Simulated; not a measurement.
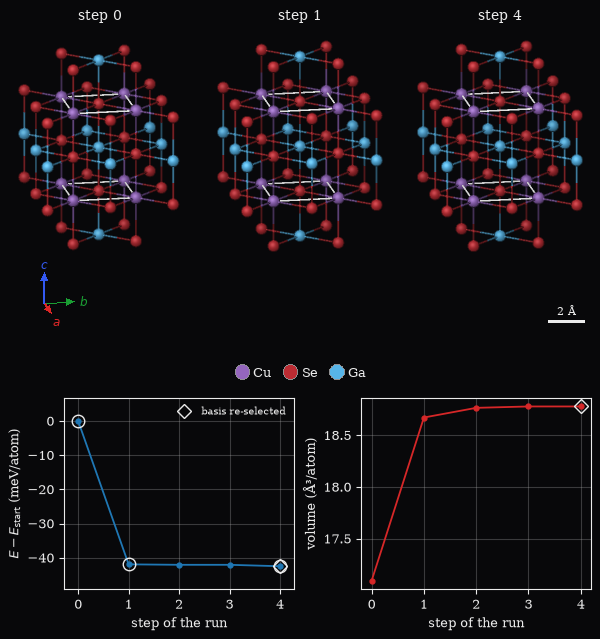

Frames of a relaxation of a crystal of GaCuSe$_{2}$ (a generated structure, set up in P4/mmm), marked on the history of the run. The picture is a ball-and-stick view of the cell of the calculation, seen slightly off an axis.

Method: DFT, PBE, plane waves, PAW. (plane-wave cutoff 420 eV; k-point mesh 6 × 6 × 4; occupations fermi dirac; smearing width 0.02 eV; no spin polarisation; cell and atoms relaxed; force threshold 0.005 eV/Å)

Q: What happens along the run?

A: The atoms keep their places relative to the cell (all moves are under 0.005 Å). The volume changes by +9.9 %, with a = b 3.643 → 3.764 Å (+3.3 %), c 5.152 → 5.302 Å (+2.9 %). Among the contacts that change: Cu–Se 2.576 → 2.662 Å, Ga–Se 2.576 → 2.662 Å. The space group stays P4/mmm (No. 123). After 3 accepted moves (4 points after the start) the energy has fallen by 42.5 meV per atom. All forces vanish by symmetry, so only the cell relaxes. Pressure: 8.82 GPa at the start and 0.00 GPa at the end. At 1 point the geometry stayed and the basis and grid were re-selected for the new cell (energy shift of 0.4 meV per atom at most each time). Energy changes below include the shifts from bases selected anew. From step 0 to 1: volume +9.2 %, energy −41.9 meV per atom. From step 1 to 4: volume +0.6 %, energy −0.6 meV per atom.

```
step  E − E(0), meV/atom  pressure, GPa  volume, Å³/atom                      note
   0                0.00           8.82           17.093                          
   1              -41.93           0.45           18.671                          
   2              -42.07           0.07           18.765                          
   3              -42.07           0.02           18.778                          
   4              -42.48           0.00           18.778  same geometry, new basis
```

Run time: the PBE relaxation behind this (4 atoms in its input) took 22 s of wall time on 2 threads of Arm Neoverse N1, with a peak memory of 0.45 GiB. The command was `dft run input.yaml --threads 2 --pin off --max-ram 2211MiB --backend cpu --events-out ev --progress --plain --runs-dir out`. The host was shared, so the time is rough. The program was a development build.
